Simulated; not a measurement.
**Density-of-states calculation, with input and output: CuAu (part 1 of 2)**

The run: density-of-states calculation of CuAu (P1, 20 atoms in the cell). Method and program: DFT r2SCAN, scalar-relativistic, plane waves, PAW, no spin polarisation.

The structure was built on a prototype by a generator; it need not be a known phase. It belongs to a series of runs on one base structure; here: elements placed on the fcc lattice with like neighbours, relaxed. Figures and captions count atoms from 1; the log counts them from 0 in places.

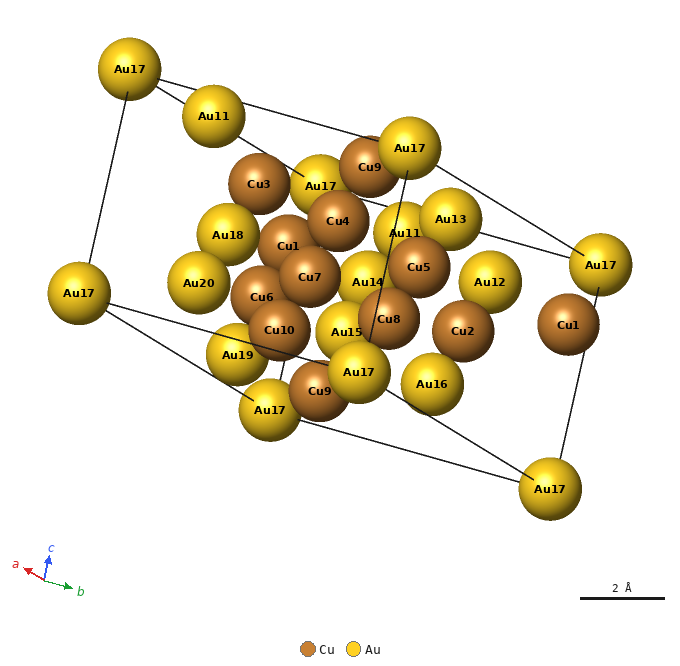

Fig. 1: The input geometry (spheres-only view of the cell of the calculation, seen at an oblique angle; atoms are numbered from 1 in the order of the input). An atom can appear more than once, as a periodic image.

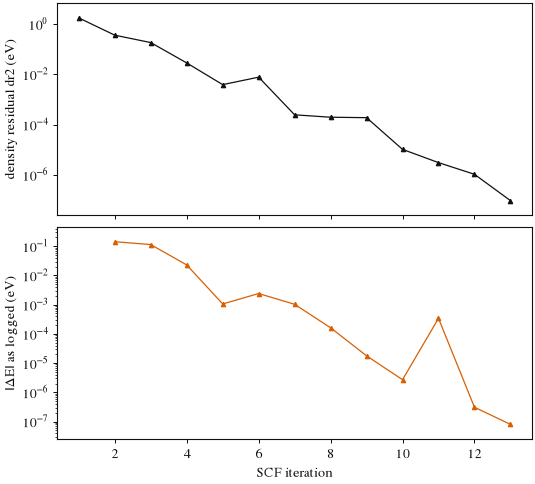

Fig. 2: Convergence of the self-consistent field: density residual dr2 and size of the energy change against the SCF iteration. The residual falls almost steadily, with no more than small rises.

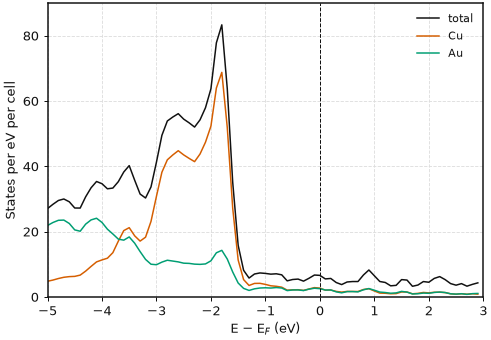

Fig. 3: Density of states (projected on Löwdin-orthogonalised atomic shells), with energies from the Fermi level. There are states at the Fermi level: a metal at this level of theory.

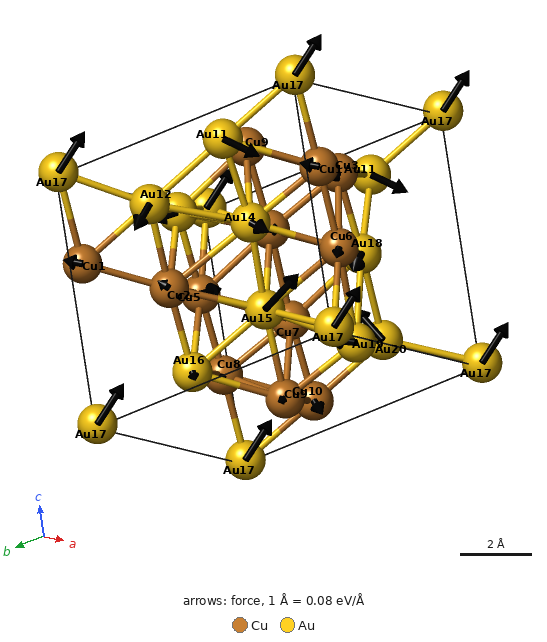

Fig. 4: Forces on the atoms as black arrows (ball-and-stick view of the cell of the calculation, seen at an oblique angle; atoms are numbered from 1 in the order of the input). The largest act on Au15 (0.13 eV/Å); Au17 (0.12 eV/Å); Au20 (0.10 eV/Å); Au11 (0.10 eV/Å), among others. The geometry is not a stationary point of this energy.

These pictures come from the run below.

## Input file
```yaml
crystal:
  lattice:
    - [-5.911353, 3.701719, 1.981997]
    - [5.893911, 3.732043, -2.09497]
    - [-1.936305, -3.62779, -5.99141]
  atoms:
    - { symbol: Cu, position: [0.1390167144, 0.0278595411, 0.6825667413] }
    - { symbol: Cu, position: [0.2536643732, 0.7630492043, 0.4995599502] }
    - { symbol: Cu, position: [0.5821856278, 0.2069457637, 0.7896284626] }
    - { symbol: Cu, position: [0.6541683723, 0.5526840861, 0.7089113493] }
    - { symbol: Cu, position: [0.7129673318, 0.9023138584, 0.5956949105] }
    - { symbol: Cu, position: [0.2794958745, 0.0785166173, 0.3998201123] }
    - { symbol: Cu, position: [0.8190251864, 0.6195998157, 0.3985473002] }
    - { symbol: Cu, position: [0.8495897847, 0.9388510789, 0.3078862505] }
    - { symbol: Cu, position: [0.5252260287, 0.5244354325, 0.007833677] }
    - { symbol: Cu, position: [0.9407120281, 0.6467389104, 0.1056012047] }
    - { symbol: Au, position: [0.0410006105, 0.3376712015, 0.8984239352] }
    - { symbol: Au, position: [0.0844860699, 0.6935194957, 0.7822368108] }
    - { symbol: Au, position: [0.5464625427, 0.8497336377, 0.8769556409] }
    - { symbol: Au, position: [0.2102845935, 0.3752490431, 0.6047437402] }
    - { symbol: Au, position: [0.3878495287, 0.4712960658, 0.3218241982] }
    - { symbol: Au, position: [0.3955154594, 0.8030450653, 0.2028480423] }
    - { symbol: Au, position: [0.9937978974, 0.9848531363, 0.0090706161] }
    - { symbol: Au, position: [0.7242894373, 0.2443138834, 0.5034725661] }
    - { symbol: Au, position: [0.4520017774, 0.1671213897, 0.0825023971] }
    - { symbol: Au, position: [0.912253024, 0.3191543377, 0.2170291876] }
basis:
  ecutwfc: 500
kpoints:
  mp_grid: { grid: [3, 4, 4] }
hamiltonian:
  xc: r2scan
scf:
  occupations: { method: gaussian, width: 0.1 }
  n_extra_bands: 10
output:
  forces: true
  stress: true
  eigenvalues: true
  populations: true
  dos:
    method: { smearing: { sigma: 0.1, scheme: gaussian } }
    projected: true
    de: 0.02
```

Command:
```bash
dft run input.yaml --threads 4 --pin off --max-ram 9216MiB --backend cpu --events-out ev --progress --plain --runs-dir out
```

## What the program printed
```
scf.n_extra_bands = 10 over 190 filled bands (N_el = 380.0): the run solves 200 bands
Engine: dft, aarch64-unknown-linux-gnu
Pseudopotentials: kind: paw
Pseudopotential: Cu, paw, valence charge 19, recommended cutoff 500 eV (meta_gga), Cu.paw
Pseudopotential: Au, paw, valence charge 19, recommended cutoff 500 eV (meta_gga), Au.paw
Functional definition: r2SCAN
  parameter k0 = 0.174
  parameter k1 = 0.065
  parameter a1 = 4.9479
  exchange = r2scan_x(k0 = k0, k1 = k1, a1 = a1)
  correlation = r2scan_c
Crystal: 20 atoms, lattice volume = 294.784 Å³
Basis set: ecut = 500 eV, 7493 PW (Γ), exchange–correlation on 216×216×216 points (64 copies of the dense FFT grid, shifted against one another)
Bands: 200, of which v1, the nominal top of the filled ones, is band 190 counted from 1 (189 counted from 0)
Symmetry: 1 space group operations
Space group: P1 (ITA 1), of the structure as read, at distance tolerance 6.7e-5 Å
k-points: 26 of 48 (time reversal used)
Non-local potential: Cu, projectors of the file, l = 0: 3, l = 1: 2, l = 2: 3, l = 3: 1
Non-local potential: Au, projectors of the file, l = 0: 3, l = 1: 2, l = 2: 2, l = 3: 1
PAW form: soft (Blöchl's): semilocal exchange-correlation on the pseudo side does not see the compensation charge
PAW frozen core: Cu, regenerated for the run's functional (the file was generated under x = pbe(κ = 0.804, μ = 0.2195149727645171), c = pbe(β = 0.06672455060314922))
PAW frozen core: Au, regenerated for the run's functional (the file was generated under x = pbe(κ = 0.804, μ = 0.2195149727645171), c = pbe(β = 0.06672455060314922))
PAW one-centre angular grid: Cu, 590 points (default); XC on 160 Gauss nodes
PAW one-centre angular grid: Au, 590 points (default); XC on 160 Gauss nodes
Initial density: superposition of atomic densities (neutral atoms: chi_scale 0, normalization atom), corrected by the library's trained network
Initial wavefunctions: pseudopotential atomic-orbital guess
Functional: x = r2scan, c = r2scan; τ floored in thin density (d = 2e-4 eV/Å³)
SCF iter   1: F=—  HF=-197947.510890 eV  |F-HF|=—  |Δ(HF+E_count)|=         —  Δρ=3.08e-2  dr2=1.75e0  dr2_τ=6.13e-2  ethr=1.77e-3  ⟨swp⟩=4.0  Hψ=15705  notcnv=0
preconditioner: auto → Kerker (q_TF=auto, 2.846 Å⁻¹)  [metal: Δε(μ)=0.001 eV  Ē_g=5.933 eV  σ=0.100 eV  W_gap=0.01  n_scr=120 (ndim 8)  ℏωp=32.1 eV  f_vac=0.000  D(μ)=6.80/eV (n_scr^D=46)]
SCF iter   2: F=—  HF=-197947.368168 eV  |F-HF|=—  |Δ(HF+E_count)|=   1.43e-1  Δρ=1.39e-2  dr2=3.60e-1  dr2_τ=2.04e-2  ethr=4.62e-4  ⟨swp⟩=2.0  Hψ=8674  notcnv=0  defer=79
SCF iter   3: F=—  HF=-197947.254176 eV  |F-HF|=—  |Δ(HF+E_count)|=   1.14e-1  Δρ=9.06e-3  dr2=1.83e-1  dr2_τ=5.29e-3  ethr=9.48e-5  ⟨swp⟩=2.0  Hψ=10242  notcnv=0  defer=79
SCF iter   4: F=—  HF=-197947.231259 eV  |F-HF|=—  |Δ(HF+E_count)|=   2.29e-2  Δρ=3.05e-3  dr2=2.83e-2  dr2_τ=5.57e-4  ethr=4.81e-5  ⟨swp⟩=1.0  Hψ=6604  notcnv=0  defer=79
SCF iter   5: F=—  HF=-197947.230202 eV  |F-HF|=—  |Δ(HF+E_count)|=   1.06e-3  Δρ=1.24e-3  dr2=3.88e-3  dr2_τ=8.04e-5  ethr=7.45e-6  ⟨swp⟩=2.0  Hψ=7045  notcnv=0  defer=79
SCF iter   6: F=—  HF=-197947.232611 eV  |F-HF|=—  |Δ(HF+E_count)|=   2.41e-3  Δρ=1.94e-3  dr2=7.70e-3  dr2_τ=6.04e-5  ethr=1.02e-6  ⟨swp⟩=2.0  Hψ=10018  notcnv=0  defer=79
SCF iter   7: F=—  HF=-197947.231586 eV  |F-HF|=—  |Δ(HF+E_count)|=   1.03e-3  Δρ=2.39e-4  dr2=2.44e-4  dr2_τ=4.18e-6  ethr=1.02e-6  ⟨swp⟩=2.0  Hψ=9938  notcnv=0  defer=79
SCF iter   8: F=—  HF=-197947.231748 eV  |F-HF|=—  |Δ(HF+E_count)|=   1.62e-4  Δρ=2.90e-4  dr2=1.96e-4  dr2_τ=1.35e-6  ethr=6.43e-8  ⟨swp⟩=2.0  Hψ=9939  notcnv=0  defer=79
SCF iter   9: F=—  HF=-197947.231765 eV  |F-HF|=—  |Δ(HF+E_count)|=   1.78e-5  Δρ=2.87e-4  dr2=1.88e-4  dr2_τ=1.11e-6  ethr=5.17e-8  ⟨swp⟩=2.0  Hψ=9939  notcnv=0  defer=79
SCF iter  10: F=—  HF=-197947.231763 eV  |F-HF|=—  |Δ(HF+E_count)|=   2.71e-6  Δρ=5.14e-5  dr2=1.03e-5  dr2_τ=1.61e-7  ethr=4.94e-8  ⟨swp⟩=2.0  Hψ=6677  notcnv=0  defer=79
SCF iter  11: F=—  HF=-197947.232104 eV  |F-HF|=—  |Δ(HF+E_count)|=   3.41e-4  Δρ=3.70e-5  dr2=3.06e-6  dr2_τ=4.35e-8  ethr=2.71e-9  ⟨swp⟩=2.0  Hψ=7988  notcnv=0  defer=79
SCF iter  12: F=—  HF=-197947.232104 eV  |F-HF|=—  |Δ(HF+E_count)|=   3.09e-7  Δρ=2.19e-5  dr2=1.05e-6  dr2_τ=2.13e-8  ethr=8.06e-10  ⟨swp⟩=2.0  Hψ=10044  notcnv=0  defer=79
SCF iter  13: F=-197947.232104 eV  HF=-197947.232104 eV  |F-HF|=3.52e-9  |Δ(HF+E_count)|=   8.01e-8  Δρ=6.30e-6  dr2=9.43e-8  dr2_τ=4.79e-9  ethr=2.63e-11  ⟨swp⟩=7.0  Hψ=20712  notcnv=0
SCF 1 converged in 13 iterations: F = -197947.232104 eV  dr2 = 9.43e-8
  greatest PAW one-centre occupation: 1.003 electrons in one spin orbital (limit 2), on the Au atom at site 13 (counted from 0), in its partial waves of l = 0
SCF converged after 13 iterations
Free energy (F): -197947.232104 eV
Harris-Foulkes:  -197947.232104 eV  (|F-HF|=3.52e-9)
Internal energy: -197947.198248 eV  (E = F + TS)
E sigma→0 (E₀):  -197947.215176 eV
Entropy (-TS):   -0.033856 eV (-1.693 meV/atom)
Fermi energy:    18.466660 eV
--- Per-component energies (eV) ---
  E_band       = -6139.584742
  E_kinetic    = 9051.678511
  E_local      = -60438.601499  (includes V_loc(G=0)·N_el)
  E_nonlocal   = 4752.287170
  E_hartree    = 26622.782089
  E_xc         = -3014.959546
  E_vxc        = -4307.206366  (∫ρ·V_xc dr)
  E_paw        = -114133.256059  (= ΣΔE_a)
  E_vpaw       = -8741.197310  (= ΣTr[D̂ρ^β])
  E_aug_tail   = 0.008775  (compensation charges beyond the density's cutoff)
  E_vtau       = 297.853362  (kinetic-family band-sum trace: ∫τ·v_τ [+ j·A + Jᵃ·Aᵃ] dr)
  E_ewald      = -60782.363371
  E_core_change = -4.774317  (= ΣΔE_core)
  E_smearing   = -0.033856  (= −TS)
  E_closure    = -0.000000  (closes the sum)
  Σ components = -197947.232104   (vs F -197947.232104, Δ=0.00e0)
--- Forces (eV/Å), atoms counted from 1 ---
  atom   1  Cu     0.02164942     0.02096814    -0.03791587
  atom   2  Cu     0.01570390    -0.00436317    -0.02842059
  atom   3  Cu     0.03348833    -0.00168615     0.00606822
  atom   4  Cu    -0.00832804    -0.01826435     0.01966747
  atom   5  Cu    -0.06741561     0.01583920     0.00856822
  atom   6  Cu     0.02260279     0.00250107     0.01863247
  atom   7  Cu    -0.00746721    -0.00916594    -0.00792349
  atom   8  Cu     0.00987900     0.01478142     0.00632726
  atom   9  Cu     0.01910000     0.00478678    -0.00351843
  atom  10  Cu     0.01219497    -0.00860666     0.04207592
  atom  11  Au    -0.04132599    -0.01172625     0.08484877
  atom  12  Au     0.06947773     0.01683718     0.03199250
  atom  13  Au     0.05789495     0.02248445    -0.01932427
  atom  14  Au    -0.00740963    -0.02144640     0.04991292
  atom  15  Au    -0.12320777    -0.01978558    -0.02864114
  atom  16  Au     0.01055200    -0.00110412     0.02254752
  atom  17  Au    -0.09989511    -0.04285172    -0.04073123
  atom  18  Au     0.06460473    -0.01799474     0.03298144
  atom  19  Au     0.02246714     0.04631655    -0.05339448
  atom  20  Au    -0.00449075     0.01250839    -0.10366188
  max |Σ_I F_I| component: 9.13e-5 eV/Å
--- Stress (GPa, compression-positive) ---
        0.182950      -0.055568      -0.094572
       -0.055568       1.793573       1.061944
       -0.094572       1.061944      -1.305944
  P = ⅓ Tr σ = 0.2235 GPa (2.235 kbar)
--- Band table (eV; the first three rows and the last of 26) ---
```

Cost: the r2SCAN single point behind this (20 atoms in its input) took 3.3 min of wall time on 4 threads of Arm Neoverse V2, with a peak memory of 3.1 GiB. The host was shared with other jobs. The program was a development build.
